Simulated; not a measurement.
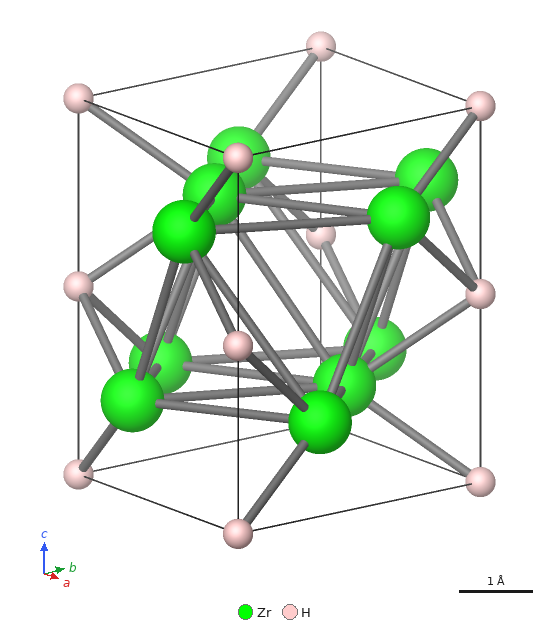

Crystal structure, ball-and-stick style, seen slightly off an axis. The edges of the conventional unit cell are marked. Cell: a = 5.60 Å, b = 5.60 Å, c = 5.27 Å, α = 90.00°, β = 90.00°, γ = 120.00°.

Source of the structure: a structure type filled with these elements by a generator (whether the compound takes this form wasn't checked). Earlier steps of the study, as a rule a relaxation of our own, may have changed the cell and positions, so they can lie some per cent off the listed ones. The program was used for an electronic-structure calculation on it.

Question: Summary of the structure:

Answer: The material is Zr3H. The structure has P6_3/mcm (No. 193) symmetry and a primitive hexagonal lattice. It has 8 atoms to the cell (6 Zr, 2 H). By contacts within bonding range, the coordination numbers are Zr 14 and H 6.

The calculation used DFT PBEsol, scalar-relativistic, plane waves, PAW, with wavefunction cutoff 420 eV, Brillouin-zone sampling on a 12×12×8 mesh, Gaussian smearing of 0.1 eV, no spin polarisation.

Question: What does the calculation say: metal or gapped?

Answer: No gap: in this calculation bands cross the Fermi level.

Question: How charged are the atoms, by the Bader scheme?

Answer: Zr +0.22 e; H -0.67 e.

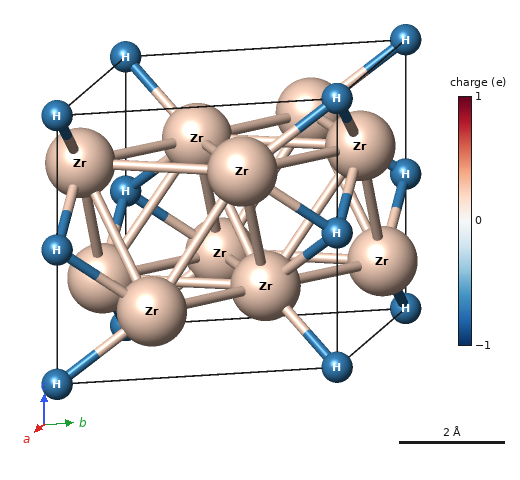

The atoms coloured by those charges. The run's cell of 8 atoms is drawn.

Question: Can this geometry be taken as optimised?

Answer: No. The largest force is 0.03 eV/Å. The pressure is -3.8 GPa, so the cell would contract.

Run time: the PBEsol single point behind this (8 atoms in its input) took 5.7 min of wall time on one thread of Intel Xeon at 2.5 GHz (Skylake/Cascade Lake), with a peak memory of 1.1 GiB. The command was `dft run input.yaml --threads 1 --pin off --max-ram 2560MiB --backend cpu --events-out ev --progress --plain --runs-dir out`. The host was shared, and the program was a development build.
